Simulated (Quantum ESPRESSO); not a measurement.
# GaAs (P-6m2) in Quantum ESPRESSO: single point with PBE

Aim: the single point of GaAs with PBE.

Program: Quantum ESPRESSO 7.5. These are calculated values, not measurements. Logs are shortened: lines on timing, memory, paths and dates and some standing lists are left out, and cuts for length are marked.

## 1. The crystal as given

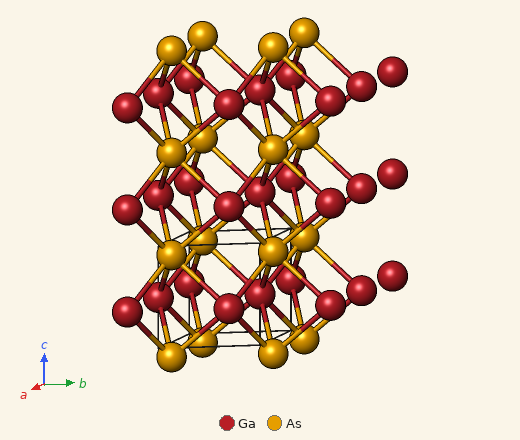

The structure, seen slightly off an axis (gallium red, arsenic amber).

The cell was built by a generator and needn't be a form met in nature.

## 2. Single point, PBE

Contents of run.py:

```python
import numpy as np
from ase.calculators.espresso import Espresso, EspressoProfile
import spglib
from ase import Atoms
from ase.io import read

atoms = read('GaAs.cif')
cell, pos, num = spglib.standardize_cell((atoms.cell[:], atoms.get_scaled_positions(), atoms.numbers), to_primitive=True, symprec=1e-4)
atoms = Atoms(numbers=num, cell=cell, scaled_positions=pos, pbc=True)

input_data = {
    'control': {'calculation': 'scf', 'prefix': 'pwscf', 'outdir': './tmp', 'tprnfor': True, 'tstress': True, 'disk_io': 'nowf'},
    'system': {'ecutwfc': 70.0, 'ecutrho': 560.0, 'nbnd': 15, 'occupations': 'smearing', 'smearing': 'fd', 'degauss': 0.00367493},
    'electrons': {'conv_thr': 4e-10, 'electron_maxstep': 120, 'mixing_beta': 0.5},
}
pseudopotentials = {'Ga': 'Ga.pbe-dn-kjpaw_psl.1.0.0.UPF', 'As': 'As.pbe-n-rrkjus_psl.0.2.UPF'}
profile = EspressoProfile(command='pw.x', pseudo_dir='pseudo')
dft = Espresso(profile=profile, input_data=input_data, pseudopotentials=pseudopotentials, kpts=(9, 9, 8), koffset=(0, 0, 0))
atoms.calc = dft

print(f'energy {atoms.get_potential_energy():.8f} eV')
print('forces (eV/A)')
print(np.round(atoms.get_forces(), 6))
print('stress (eV/A^3, Voigt)')
print(np.round(atoms.get_stress(), 8))
print(f'Fermi level {dft.get_fermi_level():.4f} eV')
```

Contents of GaAs.cif:

```cif
data_GaAs
_cell_length_a 3.60640121
_cell_length_b 3.60640121
_cell_length_c 3.57319416
_cell_angle_alpha 90.00000000
_cell_angle_beta 90.00000000
_cell_angle_gamma 120.00000000
_space_group_name_H-M_alt 'P-6m2'
_space_group_name_Hall 'P -6 2'
_space_group_IT_number 187
loop_
_space_group_symop_operation_xyz
'x,y,z'
'-x+y,-x,-z'
'-y,x-y,z'
'x,y,-z'
'-x+y,-x,z'
'-y,x-y,-z'
'-y,-x,-z'
'x,x-y,z'
'-x+y,y,-z'
'-y,-x,z'
'x,x-y,-z'
'-x+y,y,z'
loop_
_atom_site_label
_atom_site_type_symbol
_atom_site_symmetry_multiplicity
_atom_site_Wyckoff_symbol
_atom_site_fract_x
_atom_site_fract_y
_atom_site_fract_z
_atom_site_occupancy
Ga1 Ga 1 b 0.0000000000 0.0000000000 0.5000000000 1
As1 As 1 e 0.6666666667 0.3333333333 0.0000000000 1
```

Potentials or basis: SSSP 1.3 efficiency PBE.

Command:

```
OMP_NUM_THREADS=1 python run.py
```

What it wrote:

```text
energy -4028.82624870 eV
forces (eV/A)
[[ 0. -0.  0.]
 [ 0. -0.  0.]]
stress (eV/A^3, Voigt)
[-0.00477442 -0.00477442  0.01967979  0.         -0.          0.        ]
Fermi level 8.2119 eV
```

espresso.pwi:

```text
&CONTROL
   calculation      = 'scf'
   tstress          = .true.
   tprnfor          = .true.
   outdir           = './tmp'
   prefix           = 'pwscf'
   disk_io          = 'nowf'
   pseudo_dir       = 'pseudo'
/
&SYSTEM
   nbnd             = 15
   ecutwfc          = 70.0
   ecutrho          = 560.0
   occupations      = 'smearing'
   degauss          = 0.00367493
   smearing         = 'fd'
   ntyp             = 2
   nat              = 2
   ibrav            = 0
/
&ELECTRONS
   electron_maxstep = 120
   conv_thr         = 4e-10
   mixing_beta      = 0.5
/
&IONS
/
&CELL
/
&FCP
/
&RISM
/
ATOMIC_SPECIES
Ga 69.723 Ga.pbe-dn-kjpaw_psl.1.0.0.UPF
As 74.921595 As.pbe-n-rrkjus_psl.0.2.UPF

K_POINTS automatic
9 9 8  0 0 0

CELL_PARAMETERS angstrom
3.60640121000000 0.00000000000000 0.00000000000000
-1.80320060500000 3.12323506409894 0.00000000000000
0.00000000000000 0.00000000000000 3.57319416000000

ATOMIC_POSITIONS angstrom
Ga 0.0000000000 0.0000000000 1.7865970800  
As 1.8032006050 1.0410783547 0.0000000000
```

espresso.pwo:

```text
This program is part of the open-source Quantum ESPRESSO suite
     for quantum simulation of materials; please cite
         "P. Giannozzi et al., J. Phys.:Condens. Matter 21 395502 (2009);
         "P. Giannozzi et al., J. Phys.:Condens. Matter 29 465901 (2017);
         "P. Giannozzi et al., J. Chem. Phys. 152 154105 (2020);
     in publications or presentations arising from this work. More details at

Warning: card &CELL ignored
Warning: card &FCP ignored
Warning: card &RISM ignored

     file Ga.pbe-dn-kjpaw_psl.1.0.0.UPF: wavefunction(s)  4S renormalized
     Message from routine setup:
     using ibrav=0 with symmetry is DISCOURAGED, use correct ibrav instead

     G-vector sticks info
     --------------------
     sticks:   dense  smooth     PW     G-vecs:    dense   smooth      PW
     Sum        1789     913    265                60831    21467    3427

     Using Slab Decomposition

     bravais-lattice index     =            0
     lattice parameter (alat)  =       6.8151  a.u.
     unit-cell volume          =     271.6014 (a.u.)^3
     number of atoms/cell      =            2
     number of atomic types    =            2
     number of electrons       =        18.00
     number of Kohn-Sham states=           15
     kinetic-energy cutoff     =      70.0000  Ry
     charge density cutoff     =     560.0000  Ry
     scf convergence threshold =      4.0E-10
     mixing beta               =       0.5000
     number of iterations used =            8  plain     mixing
     Exchange-correlation= PBE
                           (   1   4   3   4   0   0   0)

     celldm(1)=   6.815111  celldm(2)=   0.000000  celldm(3)=   0.000000
     celldm(4)=   0.000000  celldm(5)=   0.000000  celldm(6)=   0.000000

     crystal axes: (cart. coord. in units of alat)
               a(1) = (   1.000000   0.000000   0.000000 )
               a(2) = (  -0.500000   0.866025   0.000000 )
               a(3) = (   0.000000   0.000000   0.990792 )

     reciprocal axes: (cart. coord. in units 2 pi/alat)
               b(1) = (  1.000000  0.577350 -0.000000 )
               b(2) = (  0.000000  1.154701  0.000000 )
               b(3) = (  0.000000 -0.000000  1.009293 )

     PseudoPot. # 1 for Ga read from file:
     Ga.pbe-dn-kjpaw_psl.1.0.0.UPF
     Pseudo is Projector augmented-wave + core cor, Zval = 13.0
     Generated using "atomic" code by A. Dal Corso  v.5.1
     Shape of augmentation charge: PSQ
     Using radial grid of 1205 points,  6 beta functions with:
                l(1) =   0
                l(2) =   0
                l(3) =   1
                l(4) =   1
                l(5) =   2
                l(6) =   2
     Q(r) pseudized with 0 coefficients

     PseudoPot. # 2 for As read from file:
     As.pbe-n-rrkjus_psl.0.2.UPF
     Pseudo is Ultrasoft + core correction, Zval =  5.0
     Generated using "atomic" code by A. Dal Corso  v.5.0.99 svn rev. 10869
     Using radial grid of 1209 points,  4 beta functions with:
                l(1) =   0
                l(2) =   0
                l(3) =   1
                l(4) =   1
     Q(r) pseudized with 0 coefficients

     atomic species   valence    mass     pseudopotential
     Ga               13.00    69.72300     Ga( 1.00)
     As                5.00    74.92159     As( 1.00)

     12 Sym. Ops. (no inversion) found

   Cartesian axes

     site n.     atom                  positions (alat units)
         1        Ga     tau(   1) = (   0.0000000   0.0000000   0.4953961  )
         2        As     tau(   2) = (   0.5000000   0.2886751   0.0000000  )

     number of k points=    60  Fermi-Dirac smearing, width (Ry)=  0.0037
                       cart. coord. in units 2pi/alat
        k(    1) = (   0.0000000   0.0000000   0.0000000), wk =   0.0030864
        k(    2) = (   0.0000000   0.0000000   0.1261617), wk =   0.0061728
        k(    3) = (   0.0000000   0.0000000   0.2523233), wk =   0.0061728
        k(    4) = (   0.0000000   0.0000000   0.3784850), wk =   0.0061728
        k(    5) = (   0.0000000   0.0000000  -0.5046467), wk =   0.0030864
        k(    6) = (   0.0000000   0.1283001   0.0000000), wk =   0.0185185
[... 52 lines left out ...]
        k(   59) = (   0.3333333   0.5773503   0.3784850), wk =   0.0123457
        k(   60) = (   0.3333333   0.5773503  -0.5046467), wk =   0.0061728

     Dense  grid:    60831 G-vectors     FFT dimensions: (  54,  54,  54)

     Smooth grid:    21467 G-vectors     FFT dimensions: (  40,  40,  36)

     Initial potential from superposition of free atoms

     starting charge      17.9968, renormalised to      18.0000
     Starting wfcs are   13 randomized atomic wfcs +    2 random wfcs

     Self-consistent Calculation

     iteration #  1     ecut=    70.00 Ry     beta= 0.50
     Davidson diagonalization with overlap
     ethr =  1.00E-02,  avg # of iterations =  6.3

     Threshold (ethr) on eigenvalues was too large:
     Diagonalizing with lowered threshold

     Davidson diagonalization with overlap
     ethr =  9.82E-05,  avg # of iterations =  7.7

     total energy              =    -296.10773471 Ry
     estimated scf accuracy    <       0.01883569 Ry

     iteration #  2     ecut=    70.00 Ry     beta= 0.50
     Davidson diagonalization with overlap
     ethr =  1.05E-04,  avg # of iterations =  1.9

     total energy              =    -296.11181751 Ry
     estimated scf accuracy    <       0.00221331 Ry

     iteration #  3     ecut=    70.00 Ry     beta= 0.50
     Davidson diagonalization with overlap
     ethr =  1.23E-05,  avg # of iterations =  6.4

     total energy              =    -296.11309894 Ry
     estimated scf accuracy    <       0.00154737 Ry
[... 5 lines left out ...]
     total energy              =    -296.11316401 Ry
     estimated scf accuracy    <       0.00064217 Ry

     iteration #  5     ecut=    70.00 Ry     beta= 0.50
     Davidson diagonalization with overlap
     ethr =  3.57E-06,  avg # of iterations =  3.1

     total energy              =    -296.11323495 Ry
     estimated scf accuracy    <       0.00000363 Ry

     iteration #  6     ecut=    70.00 Ry     beta= 0.50
     Davidson diagonalization with overlap
     c_bands:  1 eigenvalues not converged
     c_bands:  1 eigenvalues not converged
     c_bands:  1 eigenvalues not converged
     c_bands:  1 eigenvalues not converged
     ethr =  2.02E-08,  avg # of iterations = 12.3

     total energy              =    -296.11329347 Ry
     estimated scf accuracy    <       0.00000362 Ry

     iteration #  7     ecut=    70.00 Ry     beta= 0.50
     Davidson diagonalization with overlap
     ethr =  2.01E-08,  avg # of iterations =  1.4

     total energy              =    -296.11329332 Ry
     estimated scf accuracy    <       0.00000160 Ry

     iteration #  8     ecut=    70.00 Ry     beta= 0.50
     Davidson diagonalization with overlap
     ethr =  8.88E-09,  avg # of iterations =  1.4

     total energy              =    -296.11329343 Ry
     estimated scf accuracy    <          5.5E-09 Ry

     iteration #  9     ecut=    70.00 Ry     beta= 0.50
     Davidson diagonalization with overlap
     c_bands:  2 eigenvalues not converged
     ethr =  3.06E-11,  avg # of iterations = 11.8

     total energy              =    -296.11329352 Ry
     estimated scf accuracy    <       0.00000004 Ry

     iteration # 10     ecut=    70.00 Ry     beta= 0.50
     Davidson diagonalization with overlap
     ethr =  3.06E-11,  avg # of iterations =  1.4

     total energy              =    -296.11329351 Ry
     estimated scf accuracy    <       0.00000002 Ry

     iteration # 11     ecut=    70.00 Ry     beta= 0.50
     Davidson diagonalization with overlap
     ethr =  3.06E-11,  avg # of iterations =  5.0

     total energy              =    -296.11329351 Ry
     estimated scf accuracy    <          7.7E-10 Ry

     iteration # 12     ecut=    70.00 Ry     beta= 0.50
     Davidson diagonalization with overlap
     ethr =  4.27E-12,  avg # of iterations =  5.5

     total energy              =    -296.11329351 Ry
     estimated scf accuracy    <       0.00000001 Ry

     iteration # 13     ecut=    70.00 Ry     beta= 0.50
     Davidson diagonalization with overlap
     ethr =  4.27E-12,  avg # of iterations =  4.2

     End of self-consistent calculation

          k = 0.0000 0.0000 0.0000 (  2663 PWs)   bands (ev):

    -6.5234  -6.5172  -6.5172  -6.4634  -6.4634  -4.8411   6.6227   6.7615
     8.6989   8.6989  13.4273  13.4273  13.4564  17.3205  18.7360

          k = 0.0000 0.0000 0.1262 (  2664 PWs)   bands (ev):

    -6.5161  -6.5161  -6.5129  -6.4673  -6.4673  -4.6870   4.4278   8.7896
     8.8314   8.8314  13.5389  13.5389  14.0905  17.4744  18.0745

          k = 0.0000 0.0000 0.2523 (  2670 PWs)   bands (ev):

    -6.5134  -6.5134  -6.4895  -6.4768  -6.4768  -4.2413   2.3459   9.1922
     9.1922  10.3782  13.7998  13.7998  15.3938  17.2425  18.0420

          k = 0.0000 0.0000 0.3785 (  2682 PWs)   bands (ev):

    -6.5106  -6.5106  -6.4864  -6.4864  -6.4681  -3.6051   0.6921   9.6402
     9.6402  11.6474  13.9437  13.9437  14.4243  17.4023  17.4023
[... 268 lines left out ...]
    -6.5634  -6.5064  -6.5034  -6.4825  -6.4546  -1.8026   2.0523   4.5012
     6.0007   7.8999  10.8169  16.0883  16.2293  18.2383  20.3346

          k = 0.3333 0.5774 0.3785 (  2709 PWs)   bands (ev):

    -6.5865  -6.5227  -6.5030  -6.4813  -6.4298  -1.3361   2.9624   4.5749
     5.3581   5.9050   8.9379  16.7671  17.9078  18.9312  22.1521

          k = 0.3333 0.5774-0.5046 (  2700 PWs)   bands (ev):

    -6.5961  -6.5294  -6.5025  -6.4808  -6.4196  -1.0983   4.0120   4.1540
     4.3464   6.0280   7.9239  17.0095  18.5327  19.3948  21.9442

     the Fermi energy is     8.2119 ev

!    total energy              =    -296.11329351 Ry
     estimated scf accuracy    <          3.0E-10 Ry
     smearing contrib. (-TS)   =      -0.00057362 Ry
     internal energy E=F+TS    =    -296.11271990 Ry

     The total energy is F=E-TS. E is the sum of the following terms:
     one-electron contribution =    -107.83622455 Ry
     hartree contribution      =      70.15387551 Ry
     xc contribution           =     -47.31122661 Ry
     ewald contribution        =     -99.93754713 Ry
     one-center paw contrib.   =    -111.18159712 Ry

     convergence has been achieved in  13 iterations

     Forces acting on atoms (cartesian axes, Ry/au):

     atom    1 type  1   force =     0.00000000   -0.00000000    0.00000000
     atom    2 type  2   force =     0.00000000   -0.00000000    0.00000000

     Total force =     0.000000     Total SCF correction =     0.000000

     Computing stress (Cartesian axis) and pressure

          total   stress  (Ry/bohr**3)                   (kbar)     P=       -5.41
   0.00005200  -0.00000000   0.00000000            7.65       -0.00        0.00
   0.00000000   0.00005200  -0.00000000            0.00        7.65       -0.00
  -0.00000000  -0.00000000  -0.00021434           -0.00       -0.00      -31.53

=------------------------------------------------------------------------------=
   JOB DONE.
=------------------------------------------------------------------------------=
```

It took 81 s on 1 thread of Arm Neoverse V1, shared host; peak memory 0.28 GiB.

What came out:

* Free energy: -4028.8266 eV
* Pressure: -0.5 GPa
* Band gap on the k mesh: none (metal or under the smearing width)

Levels at points of the mesh, in eV from the Fermi level:
```
            k point  band 5  band 6  band 7  band 8  band 9  band 10  band 11  band 12  band 13  band 14
 (0.00, 0.00, 0.00)  -14.68  -13.05   -1.59   -1.45    0.49     0.49     5.22     5.22     5.24     9.11
(0.00, 0.00, -0.50)  -14.67  -11.42   -8.26    1.66    1.66     4.53     5.00     5.68     5.68     9.37
```
